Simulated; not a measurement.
RbMgCl₃

The calculation's input:

```
crystal:
  lattice:
    - [7.095, 0.0, 0.0]
    - [-3.5475, 6.1444502399, 0.0]
    - [0.0, 0.0, 17.578]
  atoms:
    - { symbol: Rb, position: [0.3333333333, 0.6666666667, 0.0883110405] }
    - { symbol: Rb, position: [0.6666666667, 0.3333333333, 0.5883110405] }
    - { symbol: Rb, position: [0.3333333333, 0.6666666667, 0.4116889595] }
    - { symbol: Rb, position: [0.6666666667, 0.3333333333, 0.9116889595] }
    - { symbol: Rb, position: [0.0, 0.0, 0.25] }
    - { symbol: Rb, position: [0.0, 0.0, 0.75] }
    - { symbol: Mg, position: [0.0, 0.0, 0.0] }
    - { symbol: Mg, position: [0.005077624, -0.0165677963, 0.5031914894] }
    - { symbol: Mg, position: [0.3333333333, 0.6666666667, 0.8393880696] }
    - { symbol: Mg, position: [0.6666666667, 0.3333333333, 0.3393880696] }
    - { symbol: Mg, position: [0.3333333333, 0.6666666667, 0.6606119304] }
    - { symbol: Mg, position: [0.6666666667, 0.3333333333, 0.1606119304] }
    - { symbol: Cl, position: [0.5070233106, 0.0140466212, 0.25] }
    - { symbol: Cl, position: [0.4929766894, 0.5070233106, 0.75] }
    - { symbol: Cl, position: [0.9859533788, 0.4929766894, 0.25] }
    - { symbol: Cl, position: [0.4929766894, 0.9859533788, 0.75] }
    - { symbol: Cl, position: [0.5070233106, 0.4929766894, 0.25] }
    - { symbol: Cl, position: [0.0140466212, 0.5070233106, 0.75] }
    - { symbol: Cl, position: [0.8340454182, 0.6680908365, 0.081960983] }
    - { symbol: Cl, position: [0.1659545818, 0.8340454182, 0.581960983] }
    - { symbol: Cl, position: [0.3319091635, 0.1659545818, 0.081960983] }
    - { symbol: Cl, position: [0.1659545818, 0.3319091635, 0.581960983] }
    - { symbol: Cl, position: [0.8340454182, 0.1659545818, 0.081960983] }
    - { symbol: Cl, position: [0.6680908365, 0.8340454182, 0.581960983] }
    - { symbol: Cl, position: [0.3319091635, 0.1659545818, 0.418039017] }
    - { symbol: Cl, position: [0.1659545818, 0.8340454182, 0.918039017] }
    - { symbol: Cl, position: [0.8340454182, 0.6680908365, 0.418039017] }
    - { symbol: Cl, position: [0.6680908365, 0.8340454182, 0.918039017] }
    - { symbol: Cl, position: [0.8340454182, 0.1659545818, 0.418039017] }
    - { symbol: Cl, position: [0.1659545818, 0.3319091635, 0.918039017] }
kpoints:
  mp_grid: { grid: [5, 5, 2] }
scf:
  occupations: { method: fermi_dirac, width: 0.02 }
hamiltonian:
  xc: pbe
  pseudopotentials: { kind: paw }
output:
  forces: true
  stress: true
  populations: true
  efg:
    quadrupole_moments_barn: { Rb: 0.1335, Mg: 0.1994, Cl: -0.08112 }
    contact_densities: true
  write_density: true
  write_potential: true
  elf: true
  volumetric_format: npy
```

Run with:

```sh
dft run input.yaml --threads 4 --pin off --max-ram 8192MiB --backend cpu --events-out ev --progress --plain --runs-dir out
```

Below, planes, directions and counts refer to the conventional cell (a = 7.09 Å, b = 7.10 Å, c = 17.58 Å, α = 90.00°, β = 90.00°, γ = 120.00°).

Space group P1; changed on purpose from its base cell (atom 8 (Mg) moved by 0.15 A); not relaxed (largest force 0.8 eV/Å).

Level of theory: DFT, PBE, plane-wave PAW, default files, scalar-relativistic.

Core electrons are frozen (PAW), and the valence fields are smoothed inside the atomic spheres.

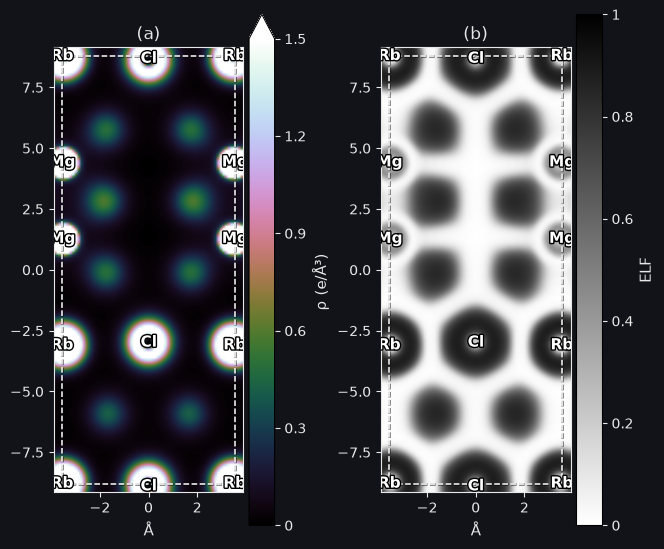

Figure 1. (a) valence charge density (pseudo); (b) electron localisation function on the (010) plane of the conventional cell.

Describe what can be read from this map.

The section cuts through Rb, Mg and Cl sites. Rb–Cl (3.55 Å): ρ at the midpoint is about 0.05 e/Å³; the ELF is about 0 at the midpoint: a largely ionic contact. Between the atoms the lowest density in this plane is 0.008 e/Å³. The features right at Rb lie inside the PAW spheres, where the map follows smoothed inner orbitals and isn't to be read closely.

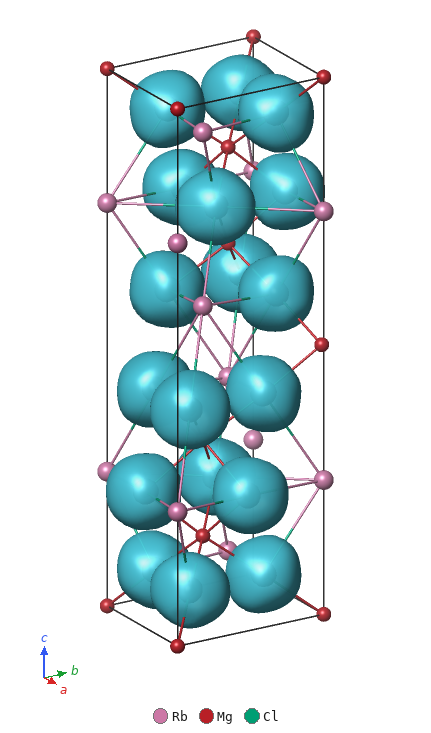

Figure 2. Isosurface of the electron localisation function at 0.7 (cyan), seen slightly off an axis. Only the valence region is drawn (cores and ρ < 0.01 e/Å³ removed). Sticks mark near contacts.

Describe the localisation domains.

At this value the surface marks out 18 regions wrapped around Cl (the valence shell of each), counted in one cell of 30 atoms. Regions shared between cells count once.


Mg–Cl (2.36 Å): the ELF peaks at about 0.85 in the valence shell of Cl, 0.8 Å from its nucleus, and falls to about 0.05 next to Mg; a closed-shell, largely ionic contact.

Does the calculation give a band gap?

It is gapped, with a Kohn–Sham gap of 4.8 eV at the computed k-points (the band edges may lie off the mesh, which would make the gap smaller).

The run behind this (30 atoms in its input) took 1.8 min of wall time on 4 threads of Intel Xeon Platinum 8488C (Sapphire Rapids). The host was shared, so the time is rough. The program was a development build.
